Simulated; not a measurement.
The input:

```
crystal:
  lattice:
    - [3.7270952301, 0.0, 0.0]
    - [-1.863547615, 3.2277591516, 0.0]
    - [0.0, 0.0, 24.6]
  atoms:
    - { symbol: Na, position: [0.3333333333, 0.6666666667, 0.3333333333] }
    - { symbol: H, position: [0.6666666667, 0.3333333333, 0.3333333333] }
  periodic: [true, true, false]
kpoints:
  mp_grid: { grid: [12, 12, 1] }
  band_path:
    path:
      - [0, 0, 0]
      - [0.5, 0, 0]
      - [0.3333333333333, 0.3333333333333, 0]
      - [0, 0, 0]
    npoints: 10
hamiltonian:
  xc: pbe
scf:
  occupations: { method: fermi_dirac, width: 0.02 }
  n_extra_bands: 4
output:
  forces: true
  stress: true
  eigenvalues: true
```

System: a single layer of NaH, 2 atoms in the cell, relaxed with r2SCAN.

PBE, built-in PAW set, no spin polarisation, no spin-orbit coupling, 12×12×1 k mesh, 420 eV cutoff, Fermi-Dirac smearing of 0.02 eV.

What does the calculation give for the electronic structure?

There is a gap; over the k points computed it is 3.32 eV (indirect; the smallest direct gap on the k mesh is 4.77 eV). Within the window shown, the tallest peak of the filled states lies 0.3 eV under the valence-band top, at about 1.6 states per eV and cell.

LDA, GGA and most meta-GGA functionals understate gaps. The sheet was built from a prototype and needn't be a known or stable phase.

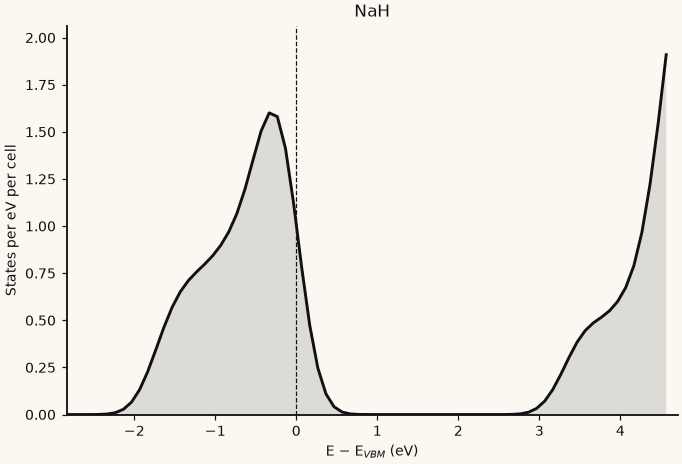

Density of states. Energies are counted from the top of the valence band. The DOS curve is built from the levels of the k mesh with Gaussians 0.55 eV wide, which also blur the band edges; ripples of that width can come from the mesh.

The PBE band structure behind this (2 atoms in its input) needed 4.5 s on 4 threads of Arm Neoverse N1. Command: `dft run input.yaml --threads 4 --pin off --max-ram 5529MiB --backend cpu --events-out ev --progress --plain --runs-dir out`. The host was shared, so the time is rough. The program was a development build.
